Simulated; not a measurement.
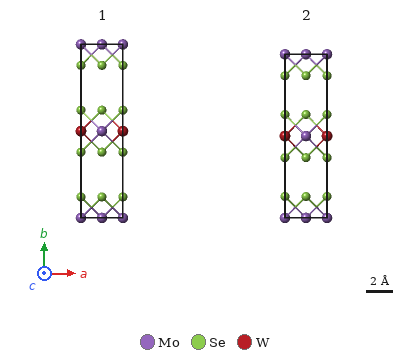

Two geometries of crystalline Mo3WSe8 (built on the 2H bulk host type), drawn at one scale. One is the start of a relaxation, the other its converged end. Style: ball-and-stick. Shown: the cell of the calculation, along the c axis.

Theory: DFT, PBE-D3(BJ), plane waves, PAW. Set-up: plane-wave cutoff 420 eV; k-point mesh 8 × 2 × 4; occupations fermi dirac; smearing width 0.02 eV; no spin polarisation; cell and atoms relaxed; force threshold 0.005 eV/Å.

Question: Which one is relaxed?

Answer: Structure 2 is the relaxed one. The largest moves relative to the cell, 0.14 Å, are those of Se atoms. Largest moves by element: Se 0.14 Å, W 0.01 Å, Mo 0.01 Å. The volume changes by −4.9 %, with a 3.266 → 3.278 Å (+0.4 %), b 13.512 → 12.746 Å (−5.7 %), c 5.656 → 5.678 Å (+0.4 %). Among the contacts that change: Se–W 2.496 → 2.528 Å, Mo–Se 2.496 → 2.527 Å. The space group stays Pmm2 (No. 25). Over 5 accepted moves (6 points after the start) the energy falls by 0.317 eV per cell of the calculation. Largest force component: 1.1 eV/Å at the start, 0.002 eV/Å at the end. Pressure: 4.04 GPa at the start and 0.00 GPa at the end. The SCF was repeated once at an unchanged geometry on a basis and grid sized afresh for the cell, which shifted the energy by 1.8 meV per cell of the calculation at most.

The PBE-D3(BJ) relaxation behind this (12 atoms in its input) took 19 s of wall time on one NVIDIA H100 GPU, with 2 threads of AMD EPYC 7R13 (Zen 3). The machine was shared, so the time is rough. The program was a development build.
